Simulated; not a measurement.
System: rocksalt LiH, space group Fm-3m, 2 atoms in the primitive cell, relaxed with r2SCAN; unstrained, cubic a = 4.006 Å. The cell is sheared in the xy plane (engineering strain); symmetry fixes the atoms. Points keep the names of the unstrained cell; those that the strain makes unlike carry their directions on the cubic axes x, y, z. Computed with an electronic-structure code: PBE, built-in PAW set, no spin polarisation, no spin-orbit coupling, 10×10×10 k mesh, 420 eV cutoff.

At 0 % the lowest conduction levels at the points plotted lie 2.98 eV (X [001]), 2.98 eV (X [100]/[010]), 4.91 eV (L [1−1−1]/[1−11]), 4.91 eV (L [11−1]/[111]) and 16.11 eV (Γ) above the valence top at X [100]/[010].

**How does each level move from −5.97 % to +2.56 %?**

X [001] stays within 0.03 eV, X [100]/[010] stays within 0.01 eV, L [1−1−1]/[1−11] rises by 0.33 eV, L [11−1]/[111] falls by 0.31 eV and Γ goes from 16.04 through a maximum of 16.11 eV near 0 % to 16.10 eV. Unstrained, the L points are equivalent. At −5.97 % the lowest conduction level is 4.67 eV at L [1−1−1]/[1−11] and 5.12 eV at L [11−1]/[111] above the valence top, a splitting of 0.45 eV, or 75 meV for each 1 % of strain on average.

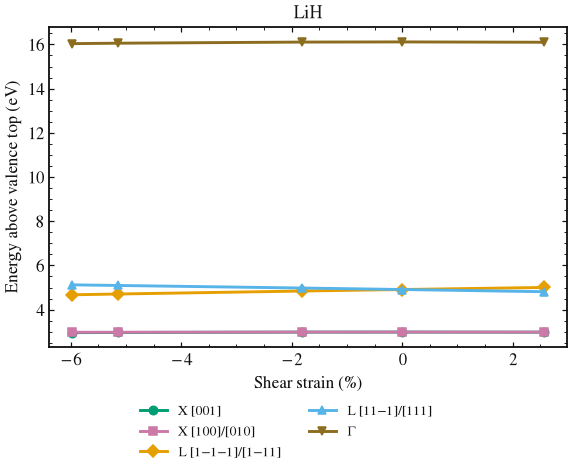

Lowest conduction level at each named k point, counted from the valence-band top at X [100]/[010].

```
 strain  X [001] (eV)  X [100]/[010] (eV)  L [1−1−1]/[1−11] (eV)  L [11−1]/[111] (eV)  Γ (eV)
−5.97 %          2.96                2.97                   4.67                 5.12   16.04
−5.15 %          2.96                2.98                   4.71                 5.09   16.06
−1.81 %          2.98                2.98                   4.84                 4.98   16.11
    0 %          2.98                2.98                   4.91                 4.91   16.11
+2.56 %          2.98                2.98                   5.00                 4.81   16.10
```

LDA, GGA and most meta-GGA functionals understate gaps.

Cost: 5 timed runs behind this (PBE single point; inputs of 2 atoms) needed 0.33 to 0.71 s of wall time each (median 0.57 s), on 4 threads of Arm Neoverse V1 (where recorded). Launch command of the longest: `dft run input.yaml --threads 4 --pin off --max-ram 3686MiB --backend cpu --events-out ev --progress --plain --runs-dir out`. Some hosts were shared, and the program was a development build.
